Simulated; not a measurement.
## ScB₂: a changed input and its effect

System: ScB₂ (3 atoms in the cell).
Method of run 1: DFT, PBE, plane waves, PAW, no spin polarisation.

The structure was made by a generator, so it may or may not be a known phase. Text and figures count atoms from 1; the logs count them from 0 in places.

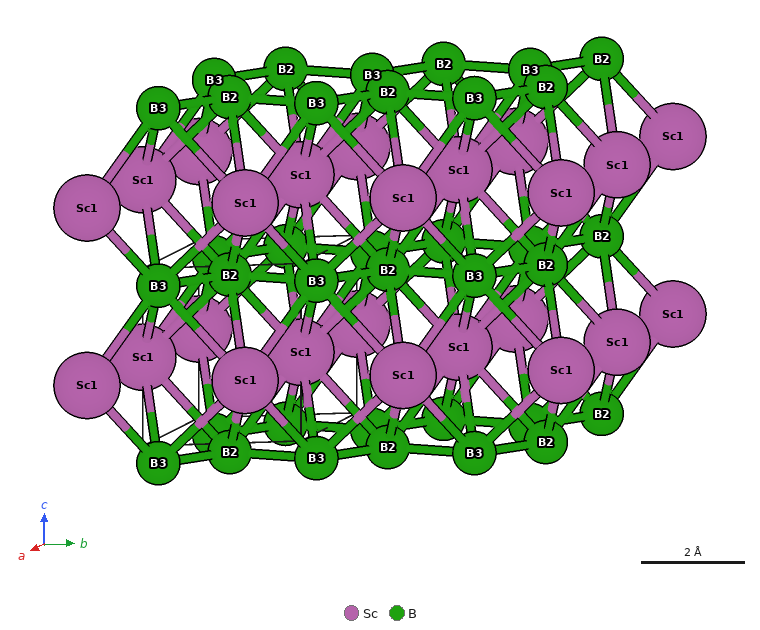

**Figure 1.** The input geometry (ball-and-stick view of the cell of the calculation, repeated 2 × 3 × 2, seen slightly off an axis; atoms are numbered from 1 in the order of the input).

## Input, run 1
```yaml
crystal:
  lattice:
    - [3.1367921727, 0.0, 0.0]
    - [-1.5683960864, 2.716541708, 0.0]
    - [0.0, 0.0, 3.5362948887]
  atoms:
    - { symbol: Sc, position: [0.0, 0.0, 0.5] }
    - { symbol: B, position: [0.3333333333, 0.6666666667, 0.0] }
    - { symbol: B, position: [0.6666666667, 0.3333333333, 0.0] }
basis:
  ecutwfc: "600 eV"
kpoints:
  mp_grid: { grid: [18, 18, 14], shift: [0.5, 0.5, 0.5] }
hamiltonian:
  xc: pbe
scf:
  occupations: { method: gaussian, width: 0.1 }
output:
  forces: true
  eigenvalues: true
  stress: true
relax:
  adjacent_minimum: "off"
  f_tol: 0.01
  max_steps: 80
  cell: { stress_tol: 0.05 }
```

Command:
```bash
dft run input.yaml --threads 1 --pin off --max-ram 2048MiB --backend cpu --events-out ev --progress --plain --runs-dir out
```

Hardware: 1 thread of Intel Xeon (Granite Rapids), 64 GiB of memory available, shared host.

## Output, shortened to warnings, some set-up lines, iterations and results (run 1)
```
Warning: crystal.symmetry: narrowed to the stabiliser of the k-point mesh — unitary ops 24 → 8; excluded 16 operations that carry a point of the 18×18×14 mesh (shift [0.5, 0.5, 0.5]) off the mesh (the run samples exactly the mesh kpoints.mp_grid names, as under crystal.symmetry.detect: false, and its converged state has the mesh's symmetry, not the crystal's; ε∞, the Born charges and the force …
Basis set: ecut = 600 eV, 1011 PW (Γ), exchange–correlation on 54×54×60 points (8 copies of the dense FFT grid, shifted against one another)
Symmetry: 8 space group operations
k-points: 630 of 4536
Initial density: superposition of atomic densities (neutral atoms: chi_scale 0, normalization atom), corrected by the library's trained network
[...]
SCF iter   1: F=—  HF=-2450.174889 eV  |F-HF|=—  |Δ(HF+E_count)|=         —  Δρ=2.11e-3  dr2=2.53e-3  ethr=1.77e-3  ⟨swp⟩=4.3  Hψ=39565  notcnv=0
SCF iter   2: F=—  HF=-2450.174316 eV  |F-HF|=—  |Δ(HF+E_count)|=   5.74e-4  Δρ=1.46e-3  dr2=1.42e-3  ethr=1.49e-5  ⟨swp⟩=1.1  Hψ=13284  notcnv=0
SCF iter   3: F=—  HF=-2450.173964 eV  |F-HF|=—  |Δ(HF+E_count)|=   3.52e-4  Δρ=1.82e-4  dr2=7.92e-6  ethr=8.34e-6  ⟨swp⟩=2.1  Hψ=10308  notcnv=0
SCF iter   4: F=—  HF=-2450.173965 eV  |F-HF|=—  |Δ(HF+E_count)|=   1.45e-6  Δρ=5.42e-5  dr2=5.54e-7  ethr=4.66e-8  ⟨swp⟩=2.0  Hψ=13390  notcnv=0
SCF iter   5: F=-2450.173965 eV  HF=-2450.173965 eV  |F-HF|=1.36e-9  |Δ(HF+E_count)|=   2.60e-7  Δρ=7.00e-6  dr2=5.74e-9  ethr=3.26e-9  ⟨swp⟩=2.0  Hψ=13369  notcnv=0
[... 40 lines ...]
SCF iter   5: F=-2450.174536 eV  HF=-2450.174536 eV  |F-HF|=9.09e-13  |Δ(HF+E_count)|=  4.55e-13  Δρ=1.35e-8  dr2=1.11e-14  ethr=1.00e-12  ⟨swp⟩=1.0  Hψ=8190  notcnv=0
SCF iter   6: F=-2450.174536 eV  HF=-2450.174536 eV  |F-HF|=0.00e0  |Δ(HF+E_count)|=    0.00e0  Δρ=1.24e-9  dr2=7.99e-17  ethr=1.00e-12  ⟨swp⟩=1.0  Hψ=8190  notcnv=0
SCF iter   7: F=-2450.174536 eV  HF=-2450.174536 eV  |F-HF|=9.09e-13  |Δ(HF+E_count)|=  9.09e-13  Δρ=4.80e-10  dr2=1.15e-17  ethr=1.00e-12  ⟨swp⟩=1.1  Hψ=18961  notcnv=0
SCF 6 converged in 7 iterations: F = -2450.174536 eV  dr2 = 1.15e-17
relax step   6: F+E_penalty+E_count = -2450.17453594 eV  Δ(F+E_penalty+E_count) = -9.808e-7 eV  max|allowed force component| = 8.915e-4 eV/Å  Δτ_max = 0.0000 Å  P = -0.001 …
basis re-selected at this cell: Δ(F+E_penalty+E_count) = -9.808e-7 eV, ΔP = -0.000 GPa vs the last step (what re-selecting the basis moved, of the pressure what is left beyond the Pulay correction that the steps carried, after the strain that the cell walked since its last selection, with what the …
SCF converged after 7 iterations
Free energy (F): -2450.174536 eV
Harris-Foulkes:  -2450.174536 eV  (|F-HF|=9.09e-13)
Internal energy: -2450.170237 eV  (E = F + TS)
E sigma→0 (E₀):  -2450.172386 eV
Entropy (-TS):   -0.004299 eV (-1.433 meV/atom)
Fermi energy:    12.114695 eV
--- Per-component energies (eV) ---
  E_band       = -91.390454
  E_kinetic    = 362.057315
  E_local      = -735.291098  (includes V_loc(G=0)·N_el)
  E_nonlocal   = 103.880413
  E_hartree    = 253.874407
  E_xc         = -170.971612
  E_vxc        = -208.705833  (∫ρ·V_xc dr)
  E_paw        = -1112.480209  (= ΣΔE_a)
  E_vpaw       = -121.080065  (= ΣTr[D̂ρ^β])
  E_aug_tail   = 0.000000  (compensation charges beyond the density's cutoff)
  E_ewald      = -1151.239453
  E_smearing   = -0.004299  (= −TS)
  E_closure    = -0.000000  (closes the sum)
  Σ components = -2450.174536   (vs F -2450.174536, Δ=0.00e0)
--- Forces (eV/Å), atoms counted from 1 ---
  atom   1  Sc     0.00000000     0.00000000     0.00000000
  atom   2  B     -0.00089153     0.00051472    -0.00000000
  atom   3  B      0.00089153    -0.00051472     0.00000000
  max |Σ_I F_I| component: 0.00e0 eV/Å
--- Stress (GPa, compression-positive) ---
       -0.001184      -0.000051      -0.000000
       -0.000051      -0.001243      -0.000000
       -0.000000      -0.000000      -0.001171
  P = ⅓ Tr σ = -0.0012 GPa (-0.012 kbar)
--- Relaxed structure (5 steps of the walk, 5 accepted, 1 SCFs on fresh bases) ---
  F+E_penalty+E_count = -2450.17453594 eV   max|allowed force component| = 8.915e-4 eV/Å   (the final SCF, on the basis selected at the relaxed cell)
  cell:  # Å, volume = 30.1341 Å³
    - [3.1420950192363595, 9.26266955813576e-5, -5.141812898562701e-21]
    - [-1.570967292596823, 2.721180421082118, 2.5375025391965645e-19]
    - [-5.7966756099945565e-21, 3.2697611083925075e-19, 3.524305814219866]
  atoms:
    - { symbol: Sc, position: [6.718477180467991e-22, 6.23611222137612e-22, 0.49999999999999994] }
[...]
```

The input of run 2 differs as follows (lines with − go, lines with + come):
```diff
-  ecutwfc: "600 eV"
+  ecutwfc: 420
-  mp_grid: { grid: [18, 18, 14], shift: [0.5, 0.5, 0.5] }
+  mp_grid: { grid: [18, 18, 14] }
+  write_density: true
+  write_potential: true
+  elf: true
+  volumetric_format: npy
```

How does run 2 compare with run 1?

The free energy of run 2 is 1.7 meV per atom higher, the joint effect of these numerical settings. The SCF takes 31 iterations over all geometry steps against 38. The irreducible k-points go from 630 to 296. On the same kind of shared host run 2 took about 0.27 times as long.

## Output, shortened to warnings, some set-up lines, iterations and results (run 2)
```
Basis set: ecut = 420 eV, 563 PW (Γ), exchange–correlation on 48×48×48 points (8 copies of the dense FFT grid, shifted against one another)
Symmetry: 24 space group operations
k-points: 296 of 4536
Initial density: superposition of atomic densities (neutral atoms: chi_scale 0, normalization atom), corrected by the library's trained network
[...]
SCF iter   1: F=—  HF=-2450.169907 eV  |F-HF|=—  |Δ(HF+E_count)|=         —  Δρ=2.14e-3  dr2=2.75e-3  ethr=1.77e-3  ⟨swp⟩=4.3  Hψ=18741  notcnv=0
SCF iter   2: F=—  HF=-2450.169301 eV  |F-HF|=—  |Δ(HF+E_count)|=   6.07e-4  Δρ=1.53e-3  dr2=1.59e-3  ethr=1.62e-5  ⟨swp⟩=1.0  Hψ=6219  notcnv=0
SCF iter   3: F=—  HF=-2450.168926 eV  |F-HF|=—  |Δ(HF+E_count)|=   3.75e-4  Δρ=1.85e-4  dr2=8.40e-6  ethr=9.35e-6  ⟨swp⟩=2.1  Hψ=4763  notcnv=0
SCF iter   4: F=—  HF=-2450.168918 eV  |F-HF|=—  |Δ(HF+E_count)|=   7.60e-6  Δρ=3.77e-5  dr2=2.41e-7  ethr=4.94e-8  ⟨swp⟩=2.1  Hψ=5879  notcnv=0
SCF iter   5: F=-2450.168918 eV  HF=-2450.168918 eV  |F-HF|=5.66e-9  |Δ(HF+E_count)|=   8.59e-8  Δρ=6.51e-6  dr2=1.01e-8  ethr=1.41e-9  ⟨swp⟩=2.0  Hψ=6277  notcnv=0
[... 31 lines ...]
SCF iter   5: F=-2450.169504 eV  HF=-2450.169504 eV  |F-HF|=9.09e-13  |Δ(HF+E_count)|=  9.09e-13  Δρ=1.31e-8  dr2=4.35e-14  ethr=1.00e-12  ⟨swp⟩=1.0  Hψ=3848  notcnv=0
SCF iter   6: F=-2450.169504 eV  HF=-2450.169504 eV  |F-HF|=4.55e-13  |Δ(HF+E_count)|=  9.09e-13  Δρ=3.43e-9  dr2=8.11e-16  ethr=1.00e-12  ⟨swp⟩=1.0  Hψ=3848  notcnv=0
SCF iter   7: F=-2450.169504 eV  HF=-2450.169504 eV  |F-HF|=0.00e0  |Δ(HF+E_count)|=  4.55e-13  Δρ=7.88e-10  dr2=5.25e-17  ethr=1.00e-12  ⟨swp⟩=2.0  Hψ=9621  notcnv=0
SCF 5 converged in 7 iterations: F = -2450.169504 eV  dr2 = 5.25e-17
relax step   5: F+E_penalty+E_count = -2450.16950449 eV  Δ(F+E_penalty+E_count) = -8.348e-6 eV  max|allowed force component| = 1.388e-16 eV/Å  Δτ_max = 0.0000 Å  P = -0.001 …
basis re-selected at this cell: Δ(F+E_penalty+E_count) = -8.348e-6 eV, ΔP = -0.000 GPa vs the last step (what re-selecting the basis moved, of the pressure what is left beyond the Pulay correction that the steps carried, after the strain that the cell walked since its last selection, with what the …
SCF converged after 7 iterations
Free energy (F): -2450.169504 eV
Harris-Foulkes:  -2450.169504 eV  (|F-HF|=0.00e0)
Internal energy: -2450.164907 eV  (E = F + TS)
E sigma→0 (E₀):  -2450.167206 eV
Entropy (-TS):   -0.004598 eV (-1.533 meV/atom)
Fermi energy:    12.111042 eV
--- Per-component energies (eV) ---
  E_band       = -91.388152
  E_kinetic    = 362.084466
  E_local      = -735.298931  (includes V_loc(G=0)·N_el)
  E_nonlocal   = 103.843518
  E_hartree    = 253.872773
  E_xc         = -170.977485
  E_vxc        = -208.714729  (∫ρ·V_xc dr)
  E_paw        = -1112.460340  (= ΣΔE_a)
  E_vpaw       = -121.048024  (= ΣTr[D̂ρ^β])
  E_aug_tail   = 0.000002  (compensation charges beyond the density's cutoff)
  E_ewald      = -1151.228910
  E_smearing   = -0.004598  (= −TS)
  E_closure    = 0.000000  (closes the sum)
  Σ components = -2450.169504   (vs F -2450.169504, Δ=0.00e0)
--- Forces (eV/Å), atoms counted from 1 ---
  atom   1  Sc     0.00000000    -0.00000000     0.00000000
  atom   2  B      0.00000000     0.00000000    -0.00000000
  atom   3  B     -0.00000000    -0.00000000     0.00000000
  max |Σ_I F_I| component: 3.70e-17 eV/Å
--- Stress (GPa, compression-positive) ---
        0.001238       0.000000       0.000000
        0.000000       0.001238      -0.000000
        0.000000      -0.000000      -0.006676
  P = ⅓ Tr σ = -0.0014 GPa (-0.014 kbar)
--- Relaxed structure (4 steps of the walk, 4 accepted, 1 SCFs on fresh bases) ---
  F+E_penalty+E_count = -2450.16950449 eV   max|allowed force component| = 1.388e-16 eV/Å   (the final SCF, on the basis selected at the relaxed cell)
  cell:  # Å, volume = 30.1350 Å³
    - [3.142378169253264, 2.8918969898379898e-11, 9.205016503265924e-31]
    - [-1.5711890846516765, 2.721379322856504, 8.669103324244943e-20]
    - [-8.207357693344145e-34, 1.1285122435374845e-19, 3.523898617334503]
  atoms:
    - { symbol: Sc, position: [-6.018531076210112e-36, -3.009265538105056e-35, 0.49999999999999994] }
[...]
```

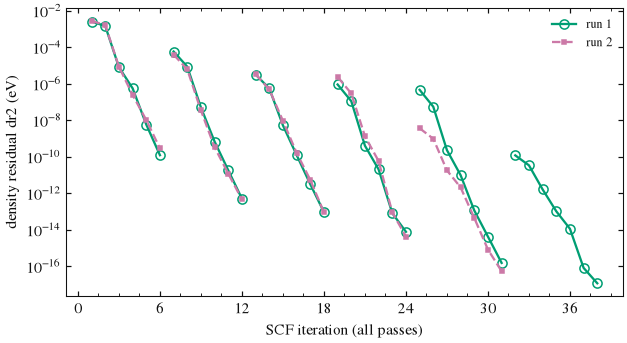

**Figure 2.** Convergence of the two runs: density residual dr2 against the SCF iteration. A break in a curve parts two SCF passes. Run 1 takes 38 iterations in all, and run 2 takes 31.

## The two runs side by side

```tsv
quantity	run 1	run 2
outcome	converged	converged
free energy per atom (eV)	−816.7248	−816.7232
energy per atom, smearing taken to zero (eV)	−816.7241	−816.7224
gap on the mesh (eV)	0.00	0.00
pressure (GPa)	0.00	0.00
largest force (eV/Å)	0.001	0.000
SCF iterations	38	31
irreducible k-points	630	296
wall time (shared host)	70 s	19 s
```

For run 1: Warnings: the k-point mesh lowers the symmetry that the run can use.
